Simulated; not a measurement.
Geometry relaxation of Cd

The run: geometry relaxation of Cd (Im-3m, 1 atom in the cell). Method and program: DFT, LDA, all-electron LAPW, scalar-relativistic, no spin polarisation.

It belongs to a series of runs on one base structure; here: bcc relaxed under pressure, LAPW. Figures and captions count atoms from 1; the log counts them from 0 in places.

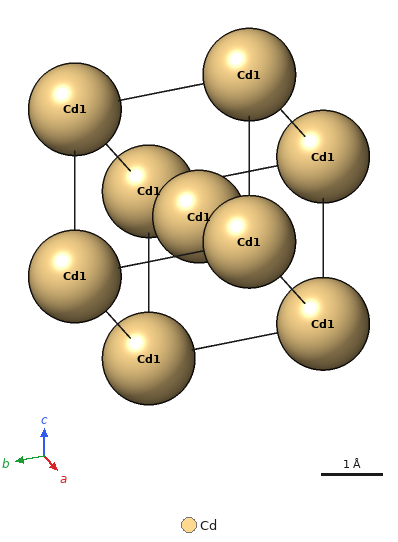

*The input geometry (spheres-only view of the cell 2 times as large as that of the calculation, set on its symmetry axes, seen at an oblique angle; atoms are numbered from 1 in the order of the input). An atom can appear more than once, as a periodic image.*

**Key numbers**

| quantity | value |
| --- | --- |
| outcome | converged |
| space group (tolerance 0.01 Å) | Im-3m (229) |
| electrons in bands | 30 |
| free energy | −152098.5607 eV |
| Fermi energy | 23.658 eV |
| pressure | 35.00 GPa |
| final volume | 15.64 Å³ |
| largest force (length of the vector) at the end | under 0.001 eV/Å |
| final cell | a = 2.729 Å, b = 2.729 Å, c = 2.729 Å, α = 109.47°, β = 109.47°, γ = 109.47° |
| hardware | 1 thread of Arm Neoverse V2, 112 GiB of memory available, shared host |
| wall time | 34 s |
| peak memory | 0.39 GiB |

**Notes**

The cell was relaxed to the target pressure of the input; what is minimised is then the enthalpy E + pV.

**The input**
```yaml
crystal:
  lattice:
    - [-1.5753244774, 1.5753244774, 1.5753244774]
    - [1.5753244774, -1.5753244774, 1.5753244774]
    - [1.5753244774, 1.5753244774, -1.5753244774]
  atoms:
    - { symbol: Cd, position: [0.0, 0.0, 0.0] }
kpoints:
  mp_grid: { grid: [17, 17, 17] }
scf:
  occupations: { method: fermi_dirac, width: 0.08 }
hamiltonian:
  xc: lda
  pseudopotentials: { kind: all_electron, lapw: { basis_error: 0.0005 } }
output:
  forces: true
  stress: true
  eigenvalues: true
relax:
  f_tol: 0.005
  max_steps: 12
  cell: { p_target: 35.0, stress_tol: 0.03 }
```

Launched with:
```bash
dft run input.yaml --threads 1 --pin off --max-ram 3584MiB --backend cpu --events-out ev --progress --plain --runs-dir out
```

**Output**
```
The last accepted step is kept in [file] (removed where the run ends without a failure and the disk answers)
LAPW: plane waves up to 9.113 Å⁻¹, error target 5.0e-4 eV per atom; small_component_spin mean_spin; Cd in spheres of 1.323 Å, 30 of its electrons in bands, Dirac shells [] (how accurate: hamiltonian.pseudopotentials.lapw.basis_error, Limitations)
Engine: dft, aarch64-unknown-linux-gnu
Pseudopotentials: kind: all_electron
Pseudopotential: Cd, LAPW, valence charge 30, lapw/all_electron/scalar/gaussian/Cd, Koelling and Harmon's equation, gaussian nucleus
Functional definition: SPW92
  exchange = slater_x
  correlation = pw_c
Crystal: 1 atoms, lattice volume = 15.638 Å³
Basis set: ecut = 316.4029452957086 eV, 201 PW (Γ), exchange–correlation at level 2
Bands: 19, of which v1, the nominal top of the filled ones, is band 15 counted from 1 (14 counted from 0)
Symmetry: 48 space group operations
Space group: Im-3m (ITA 229), of the structure as read, at distance tolerance 2.5e-5 Å
k-points: 165 of 4913
Non-local potential: Cd, projectors of the file, none
Initial density: superposition of atomic densities (chi_scale 0.1, normalization cell)
Initial wavefunctions: plane waves of lowest kinetic energy (no species holds an atomic orbital)
Functional: x = slater, c = lda
iter 1 solved again at ethr=1.72e-4 eV; its pass at ethr=1.00e-1 eV (dr2=5.15e-2 eV) is discarded
SCF iter   1: F=—  HF=-152098.684615 eV  |F-HF|=—  |Δ(HF+E_count)|=         —  Δρ=2.23e-2  dr2=5.17e-2  ethr=1.72e-4  ⟨swp⟩=3.0  Hψ=19748  notcnv=0
preconditioner: auto → Kerker (q_TF=auto, 3.041 Å⁻¹)  [metal: Δε(μ)=0.023 eV  Ē_g=18.852 eV  σ=0.080 eV  W_gap=0.07  n_scr=12 (ndim 8)  ℏωp=32.5 eV  f_vac=0.000  D(μ)=0.32/eV (n_scr^D=0)]
SCF iter   2: F=—  HF=-152098.571143 eV  |F-HF|=—  |Δ(HF+E_count)|=   1.13e-1  Δρ=9.68e-3  dr2=1.22e-2  ethr=1.72e-4  ⟨swp⟩=2.0  Hψ=9319  notcnv=0
SCF iter   3: F=—  HF=-152098.562000 eV  |F-HF|=—  |Δ(HF+E_count)|=   9.14e-3  Δρ=7.97e-3  dr2=8.73e-3  ethr=4.05e-5  ⟨swp⟩=2.0  Hψ=8743  notcnv=0
SCF iter   4: F=—  HF=-152098.560187 eV  |F-HF|=—  |Δ(HF+E_count)|=   1.81e-3  Δρ=4.49e-3  dr2=3.07e-3  ethr=2.91e-5  ⟨swp⟩=2.0  Hψ=8651  notcnv=0
iter 5 solved again at ethr=8.41e-7 eV; its pass at ethr=1.02e-5 eV (dr2=2.52e-4 eV) is discarded
SCF iter   5: F=—  HF=-152098.559626 eV  |F-HF|=—  |Δ(HF+E_count)|=   5.61e-4  Δρ=1.21e-3  dr2=2.52e-4  ethr=8.41e-7  ⟨swp⟩=2.0  Hψ=15021  notcnv=0
SCF iter   6: F=—  HF=-152098.559603 eV  |F-HF|=—  |Δ(HF+E_count)|=   2.31e-5  Δρ=2.03e-4  dr2=5.97e-6  ethr=8.41e-7  ⟨swp⟩=2.0  Hψ=8744  notcnv=0
SCF iter   7: F=-152098.559603 eV  HF=-152098.559603 eV  |F-HF|=4.69e-8  |Δ(HF+E_count)|=   3.25e-7  Δρ=2.67e-5  dr2=7.25e-8  ethr=1.99e-8  ⟨swp⟩=2.0  Hψ=8744  notcnv=0
SCF 1 converged in 7 iterations: F = -152098.559603 eV  dr2 = 7.25e-8
relax step   1: F+E_penalty+E_count = -152098.55960262 eV  Δ(F+E_penalty+E_count) = +0.000e0 eV  max|allowed force component| = 0.000e0 eV/Å  Δτ_max = 0.0000 Å  P = +35.077 GPa  Ω = 15.638 Å³  (7 SCF iters, accepted)
Crystal: 1 atoms, lattice volume = 15.651 Å³
Basis set: ecut = 316.2214972829624 eV, 201 PW (Γ), exchange–correlation at level 2
Initial density: handed on by an earlier stage of this run
Initial wavefunctions: those handed on with the density
iter 1 solved again at ethr=2.11e-10 eV; its pass at ethr=1.00e-1 eV (dr2=6.33e-8 eV) is discarded
SCF iter   1: F=—  HF=-152098.562541 eV  |F-HF|=—  |Δ(HF+E_count)|=         —  Δρ=1.04e-5  dr2=6.61e-9  ethr=2.11e-10  ⟨swp⟩=5.5  Hψ=17682  notcnv=0
preconditioner: auto → Kerker (q_TF=auto, 3.041 Å⁻¹)  [metal: Δε(μ)=0.034 eV  Ē_g=19.344 eV  σ=0.080 eV  W_gap=0.10  n_scr=12 (ndim 8)  ℏωp=32.5 eV  f_vac=0.000  D(μ)=0.29/eV (n_scr^D=0)]
SCF iter   2: F=-152098.562541 eV  HF=-152098.562541 eV  |F-HF|=1.02e-9  |Δ(HF+E_count)|=   3.55e-9  Δρ=7.54e-6  dr2=4.69e-9  ethr=2.20e-11  ⟨swp⟩=2.0  Hψ=8744  notcnv=0
SCF 2 converged in 2 iterations: F = -152098.562541 eV  dr2 = 4.69e-9
relax step   2: F+E_penalty+E_count = -152098.56254125 eV  Δ(F+E_penalty+E_count) = -2.939e-3 eV  max|allowed force component| = 0.000e0 eV/Å  Δτ_max = 0.0000 Å  P = +34.874 GPa  Ω = 15.651 Å³  (2 SCF iters, rejected (line search))
Crystal: 1 atoms, lattice volume = 15.643 Å³
Basis set: ecut = 316.33406801034363 eV, 201 PW (Γ), exchange–correlation at level 2
iter 1 solved again at ethr=2.90e-11 eV; its pass at ethr=1.00e-1 eV (dr2=8.71e-9 eV) is discarded
SCF iter   1: F=—  HF=-152098.560720 eV  |F-HF|=—  |Δ(HF+E_count)|=         —  Δρ=5.72e-6  dr2=1.46e-9  ethr=2.90e-11  ⟨swp⟩=5.8  Hψ=18031  notcnv=0
preconditioner: auto → Kerker (q_TF=auto, 3.041 Å⁻¹)  [metal: Δε(μ)=0.034 eV  Ē_g=19.349 eV  σ=0.080 eV  W_gap=0.10  n_scr=12 (ndim 8)  ℏωp=32.5 eV  f_vac=0.000  D(μ)=0.29/eV (n_scr^D=0)]
SCF iter   2: F=-152098.560720 eV  HF=-152098.560720 eV  |F-HF|=8.15e-10  |Δ(HF+E_count)|=  8.73e-11  Δρ=3.59e-6  dr2=6.63e-10  ethr=4.85e-12  ⟨swp⟩=2.0  Hψ=8748  notcnv=0
SCF 3 converged in 2 iterations: F = -152098.560720 eV  dr2 = 6.63e-10
relax step   3: F+E_penalty+E_count = -152098.56071966 eV  Δ(F+E_penalty+E_count) = -1.117e-3 eV  max|allowed force component| = 0.000e0 eV/Å  Δτ_max = 0.0000 Å  P = +35.000 GPa  Ω = 15.643 Å³  (2 SCF iters, accepted)
iter 1 solved again at ethr=4.30e-12 eV; its pass at ethr=1.00e-1 eV (dr2=1.29e-9 eV) is discarded
SCF iter   1: F=—  HF=-152098.560720 eV  |F-HF|=—  |Δ(HF+E_count)|=         —  Δρ=3.59e-6  dr2=6.62e-10  ethr=6.54e-12 (applied; sched 4.30e-12)  ⟨swp⟩=7.5  Hψ=21327  notcnv=0  reapply=35
SCF iter   2: F=-152098.560720 eV  HF=-152098.560720 eV  |F-HF|=3.20e-10  |Δ(HF+E_count)|=  2.62e-10  Δρ=2.29e-6  dr2=3.11e-10  ethr=4.42e-12 (applied; sched 2.21e-12)  ⟨swp⟩=2.0  Hψ=8744  notcnv=0
SCF 4 converged in 2 iterations: F = -152098.560720 eV  dr2 = 3.11e-10
relax step   4: F+E_penalty+E_count = -152098.56071966 eV  Δ(F+E_penalty+E_count) = +4.075e-10 eV  max|allowed force component| = 0.000e0 eV/Å  Δτ_max = 0.0000 Å  P = +35.000 GPa  Ω = 15.643 Å³  stress off target by 3.16e-4 GPa  SCF on the basis re-selected at this cell (its energy is not comparable with the rows above)  (2 SCF iters)
```

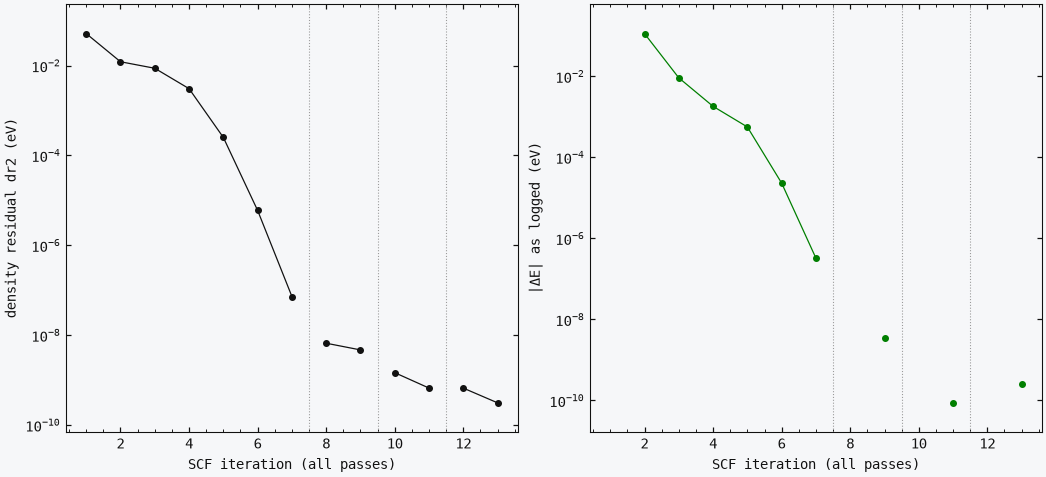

*Convergence of the self-consistent field: density residual dr2 and size of the energy change against the SCF iteration. The dotted lines part the SCF passes of the relaxation: geometry steps, rejected trials and re-solves on a re-selected basis.*

The passes take 7, 2, 2 and 2 iterations.

```
basis re-selected at this cell: Δ(F+E_penalty+E_count) = +4.075e-10 eV, ΔP = +0.000 GPa vs the last step (what re-selecting the basis moved, after the strain that the cell walked since its last selection, with what the two solves' SCF thresholds leave and, on support functions, any second-order correction that the steps lacked; it is no measure of the basis error at this ecutwfc). This SCF's stress stands 3.16e-4 GPa from its target on what of the cell is left free (relax.cell.stress_tol is 3.00e-2 GPa) and its largest allowed force component is 0.00e0 eV/Å (relax.f_tol is 5.00e-3 eV/Å): within both
SCF converged after 2 iterations
Free energy (F): -152098.560720 eV
Harris-Foulkes:  -152098.560720 eV  (|F-HF|=3.20e-10)
Internal energy: -152098.554645 eV  (E = F + TS)
E sigma→0 (E₀):  -152098.557682 eV
Entropy (-TS):   -0.006074 eV (-6.074 meV/atom)
Fermi energy:    23.658350 eV
--- Per-component energies (eV) ---
  E_band       = -3925.124162
  E_kinetic    = 159300.335135
  E_xc         = -4073.953712
  E_electrostatic = -307324.936068  (all electrons and nuclei)
  E_smearing   = -0.006074  (= −TS)
  E_closure    = 0.000000  (closes the sum)
  E_atoms      = -152097.498878  (free atoms, spherical and without spin; not in F)
  Σ components = -152098.560720   (vs F -152098.560720, Δ=0.00e0)
  Basis errors (estimates in eV, not in F): energy 1.2e-4 per atom: plane waves 1.2e-4 (6.5e-5 summed), levels above the bands 1.9e-56, relativity 4.6e-9, radial functions 3.4e-6, core shells 2.4e-8; eigenvalues (radial functions only) 3.5e-5; not estimated: angular momenta, meshes, grids; target (lapw.basis_error) 5.0e-4; muffin-tin radii Cd 1.323 Å
--- Forces (eV/Å), atoms counted from 1 ---
  atom   1  Cd    -0.00000000    -0.00000000     0.00000000
  max |Σ_I F_I| component: 4.11e-32 eV/Å
--- Stress (GPa, compression-positive) ---
       35.000316      -0.000000      -0.000000
       -0.000000      35.000316       0.000000
       -0.000000       0.000000      35.000316
  P = ⅓ Tr σ = 35.0003 GPa (350.003 kbar)
--- Band table (eV; the first three rows and the last of 165) ---
  k-point 0: bands = ["-368.3357", "-368.3357", "-368.3357", "-368.3303", "-368.3303", "-80.4855", "-41.5556", "-41.5556", "-41.5556", "11.3789", "12.6329", "12.6329", "12.6329", "13.8916", "13.8916", "38.7357", "38.7357", "38.7357", "44.7280"]
  k-point 1: bands = ["-368.3357", "-368.3357", "-368.3357", "-368.3303", "-368.3303", "-80.4849", "-41.5609", "-41.5576", "-41.5556", "11.4983", "12.6086", "12.6415", "12.6950", "13.8653", "13.8931", "38.3894", "38.6921", "38.7960", "43.3755"]
  k-point 2: bands = ["-368.3357", "-368.3357", "-368.3357", "-368.3303", "-368.3303", "-80.4832", "-41.5760", "-41.5631", "-41.5554", "11.8147", "12.5394", "12.6980", "12.8760", "13.8025", "13.8977", "37.1705", "38.3864", "38.9639", "41.9858"]
  k-point 164: bands = ["-368.3357", "-368.3357", "-368.3357", "-368.3303", "-368.3303", "-80.4534", "-41.6746", "-41.6739", "-41.6739", "11.5077", "11.5187", "14.5280", "14.5280", "14.5478", "26.2961", "26.8903", "26.8903", "32.8408", "33.2918"]
--- Relaxed structure (3 steps of the walk, 2 accepted, 1 SCFs on fresh bases) ---
  F+E_penalty+E_count = -152098.56071966 eV   max|allowed force component| = 0.000e0 eV/Å   (the final SCF, on the basis selected at the relaxed cell)
  cell:  # Å, volume = 15.6427 Å³
    - [-1.5754959704177915, 1.5754959704177915, 1.5754959704177915]
    - [1.5754959704177915, -1.5754959704177915, 1.5754959704177915]
    - [1.5754959704177915, 1.5754959704177915, -1.5754959704177915]
  atoms:
    - { symbol: Cd, position: [0.0, 0.0, 0.0] }
```

**Trajectory as extended XYZ (Å, eV, eV/Å), 4 frames, from step=1 to step=4**
```
1
Lattice="-1.5753 1.5753 1.5753 1.5753 -1.5753 1.5753 1.5753 1.5753 -1.5753" Properties=species:S:1:pos:R:3:forces:R:3 step=1 energy=-152098.55960 pressure_GPa=35.08
Cd    0.0000    0.0000    0.0000    0.0000   0.0000   0.0000
1
Lattice="-1.5758 1.5758 1.5758 1.5758 -1.5758 1.5758 1.5758 1.5758 -1.5758" Properties=species:S:1:pos:R:3:forces:R:3 step=2 energy=-152098.56254 pressure_GPa=34.87 accepted=F
Cd    0.0000    0.0000    0.0000    0.0000   0.0000   0.0000
1
Lattice="-1.5755 1.5755 1.5755 1.5755 -1.5755 1.5755 1.5755 1.5755 -1.5755" Properties=species:S:1:pos:R:3:forces:R:3 step=3 energy=-152098.56072 pressure_GPa=35.00
Cd    0.0000    0.0000    0.0000    0.0000   0.0000   0.0000
1
Lattice="-1.5755 1.5755 1.5755 1.5755 -1.5755 1.5755 1.5755 1.5755 -1.5755" Properties=species:S:1:pos:R:3:forces:R:3 step=4 energy=-152098.56072 pressure_GPa=35.00
Cd    0.0000    0.0000    0.0000    0.0000   0.0000   0.0000
```
